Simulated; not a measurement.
System: Pt, space group P6/mmm (No. 191).

Starting cell:
```yaml
crystal:
  lattice:
    - [4.44584, 0.00000, 0.00000]
    - [-2.22292, 3.85021, 0.00000]
    - [0.00000, 0.00000, 2.64879]
  atoms:
    - { symbol: Pt, position: [0.00000, 0.00000, 0.00000] }
    - { symbol: Pt, position: [0.33333, 0.66667, 0.50000] }
    - { symbol: Pt, position: [0.66667, 0.33333, 0.50000] }
```

Input of one of the runs behind the figure:
```
crystal:
  lattice:
    - [4.3857584896, 0.0, 0.0]
    - [-2.1928792448, 3.7981782668, 0.0]
    - [0.0, 0.0, 2.612990744]
  atoms:
    - { symbol: Pt, position: [1.0, 1.0, 1.0] }
    - { symbol: Pt, position: [0.3333333333, 0.6666666667, 0.5] }
    - { symbol: Pt, position: [0.6666666667, 0.3333333333, 0.5] }
hamiltonian:
  xc: lda
  pseudopotentials:
    kind: paw
    paw:
      Pt: "pseudopotentials/Pt.paw"
basis:
  ecutwfc: 420
  fft_grid_basis: typed
kpoints:
  mp_grid: { grid: [9, 9, 13], shift: [0, 0, 0] }
magnetization:
  spin_polarized: false
scf:
  occupations: { method: fermi_dirac, width: 0.1 }
  lower_state_search: "off"
output:
  stress: true
```

Method: plane-wave DFT, scalar-relativistic PAW made under PBE with cores redone for the functional, no dispersion; the given relaxed cell is scaled uniformly, energy at zero smearing counts from the unscaled cell, pressure at the given Fermi-Dirac smearing is positive in compression. Level: LDA, no spin polarisation.

wave cutoff 420 eV; smearing width 0.1 eV; k mesh 9×9×13.

V(given) is 15.11 Å³/atom.

Predict the energy change per atom and pressure against V/V(given). The V/V(given) takes the values 0.88, 0.92, 0.96, 1.00, 1.04, 1.08, 1.12.

A third-order Birch–Murnaghan fit gives V0 = 15.10 Å³/atom, B0 = 291 GPa and B′ = 5.3. The energy change per atom is 255 meV at V/V(given) 0.88 and 158 meV at 1.12; the lowest computed point is at V/V(given) 1.00 (0 meV), in a single well. The pressure falls from 52.01 GPa at V/V(given) 0.88 to −24.16 GPa at 1.12, and changes sign near 1.00.

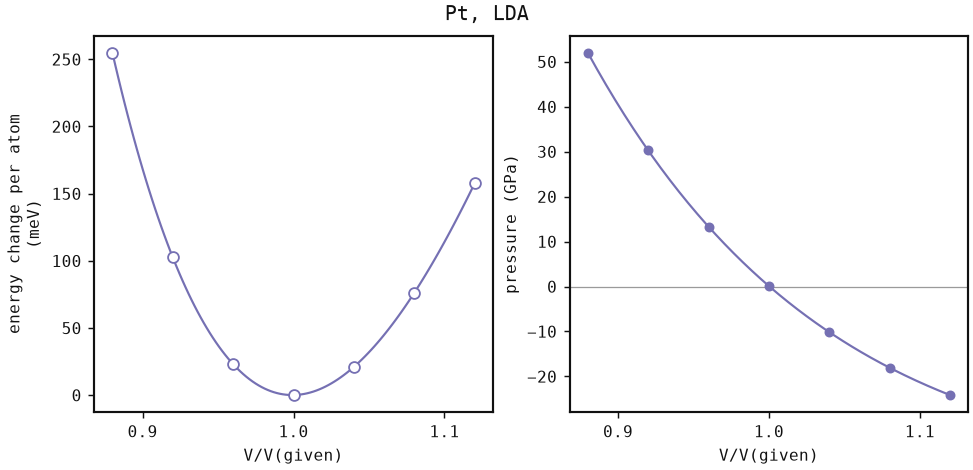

Time and hardware: 7 timed runs behind this (inputs of 3 atoms) took 1.1 to 1.6 s of wall time each (median 1.1 s), on 2 threads (processor not recorded). The program was a development build.
